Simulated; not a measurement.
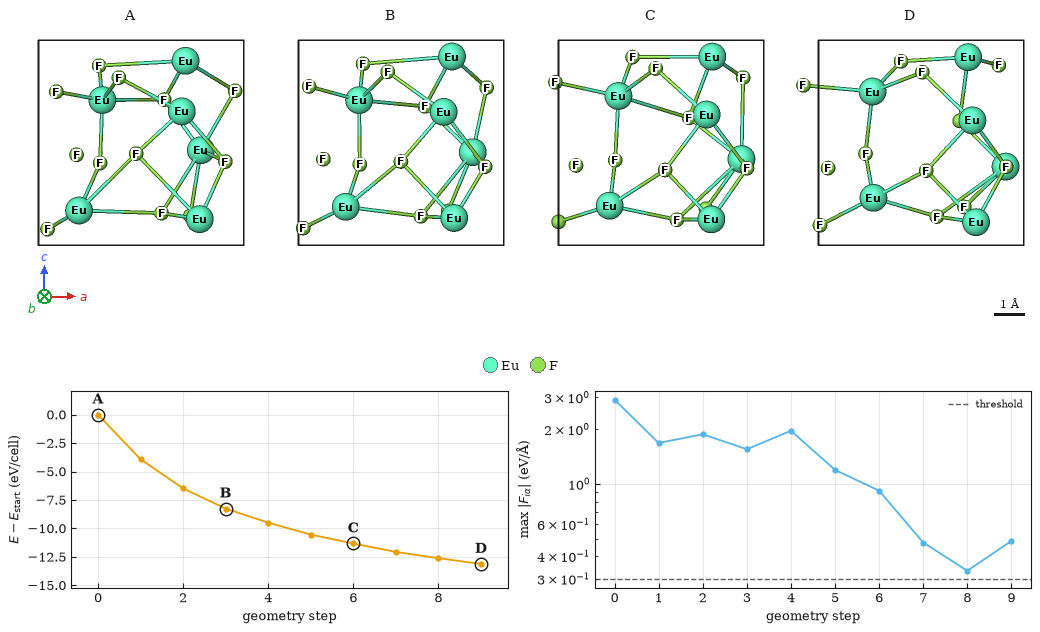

Frames of a relaxation of an amorphous cell of composition EuF$_{2}$ (coarse preliminary run), marked on the history of the run. Style: ball-and-stick. Shown: the cell of the calculation, along the b axis.

All numbers below come from DFT PBEsol, scalar-relativistic, plane waves, PAW.

Input file:
```yaml
crystal:
  lattice:
    - [7.0464614089, 0.0, 0.0]
    - [0.0, 7.0464614089, 0.0]
    - [0.0, 0.0, 7.0464614089]
  atoms:
    - { symbol: Eu, position: [0.1974462353, 0.2235669029, 0.1701728637], spin: 7.38 }
    - { symbol: Eu, position: [0.6978942967, 0.1142805682, 0.652687272], spin: 7.38 }
    - { symbol: Eu, position: [0.7160925878, 0.5185251848, 0.8991042821], spin: 7.38 }
    - { symbol: Eu, position: [0.3107979417, 0.4267126978, 0.7079144336], spin: 7.38 }
    - { symbol: Eu, position: [0.7848907799, 0.0485413822, 0.1281700159], spin: 7.38 }
    - { symbol: Eu, position: [0.7906320358, 0.6095284856, 0.4637700662], spin: 7.38 }
    - { symbol: F, position: [0.2949602563, 0.704089476, 0.8755640717] }
    - { symbol: F, position: [0.5992098693, 0.3525433095, 0.157296273] }
    - { symbol: F, position: [0.043869717, 0.5373755415, 0.0793034926] }
    - { symbol: F, position: [0.1851607192, 0.820113499, 0.4414416518] }
    - { symbol: F, position: [0.0869386415, 0.2137101723, 0.7490267493] }
    - { symbol: F, position: [0.3913917775, 0.046217439, 0.8172251349] }
    - { symbol: F, position: [0.9101273713, 0.1836216116, 0.4084750242] }
    - { symbol: F, position: [0.7389913535, 0.7015211915, 0.1437619337] }
    - { symbol: F, position: [0.475799683, 0.0642493943, 0.4472696944] }
    - { symbol: F, position: [0.6118284541, 0.7501959336, 0.7105250668] }
    - { symbol: F, position: [0.9571386844, 0.8593124429, 0.7528613437] }
    - { symbol: F, position: [0.299832117, 0.469297779, 0.4011148138] }
basis:
  ecutwfc: 420
kpoints:
  mp_grid: { grid: [1, 1, 1] }
hamiltonian:
  xc: pbesol
scf:
  occupations: { method: gaussian, width: 0.1 }
  lower_state_search: "off"
  convergence: { dr2_threshold: 0.0001 }
output:
  forces: true
  stress: false
  eigenvalues: true
  populations: true
magnetization:
  spin_polarized: true
relax:
  adjacent_minimum: "off"
  f_tol: 0.3
  max_steps: 10
```

Run as
```bash
dft run input.yaml --threads 8 --pin off --max-ram 14336MiB --backend cpu --events-out ev --progress --plain --runs-dir out
```

Q: What happens along the run?

A: The relaxation stopped without meeting its thresholds, so the last structure isn't shown to be converged. It used up its limit of 10 steps. After 9 geometry steps the energy has fallen by 13.123 eV per cell of the calculation. The largest force component goes from 2.9 to 0.49 eV/Å. The largest move is that of F11, 1.25 Å roughly along [−3 1 1]. Largest moves by element: F 1.25 Å, Eu 1.03 Å. The cell doesn't change. Near-neighbour distances that change, for instance: Eu2–F10 4.278 → 2.871 Å, Eu6–F18 3.748 → 2.444 Å, Eu6–F17 2.937 → 4.061 Å, Eu2–Eu3 3.338 → 4.361 Å. New near contacts form, among them: Eu2–F10 (4.28 → 2.87 Å), Eu3–F11 (3.54 → 2.65 Å), Eu5–F10 (3.93 → 3.06 Å), Eu5–F12 (3.53 → 2.67 Å). Near contacts open, among them: Eu1–F11 (3.07 → 4.02 Å), Eu6–F17 (2.94 → 4.06 Å). Among the angles between lasting bonds that change: F11–Eu4–F12 57.6° → 121.3°, F11–Eu2–F12 138.8° → 80.0°, F10–Eu6–F13 101.9° → 154.9°. From step 0 to 3: F12 moves most (0.54 Å), energy −8.258 eV per cell of the calculation. From step 3 to 6: F11 moves most (0.52 Å), energy −3.065 eV per cell of the calculation. From step 6 to 9: F17 moves most (0.52 Å), energy −1.799 eV per cell of the calculation.

| step | E − E(0), meV/atom | largest force component, eV/Å |
| --- | --- | --- |
| 0 | 0.00 | 2.9161 |
| 1 | -217.41 | 1.6848 |
| 2 | -360.04 | 1.8805 |
| 3 | -458.79 | 1.5550 |
| 4 | -527.23 | 1.9658 |
| 5 | -585.55 | 1.1964 |
| 6 | -629.08 | 0.9187 |
| 7 | -670.22 | 0.4759 |
| 8 | -700.82 | 0.3326 |
| 9 | -729.05 | 0.4852 |

Limits of the set-up: the periodic images lie only 7.0 Å apart, so the values are limited by the cell's size; 4f states are treated without a Hubbard U.

Timing: the PBEsol relaxation behind this (18 atoms in its input) lasted 47 s of wall time on 8 threads of Arm Neoverse V2, with a peak memory of 0.62 GiB. The host was shared, so the time is rough. The program was a development build.
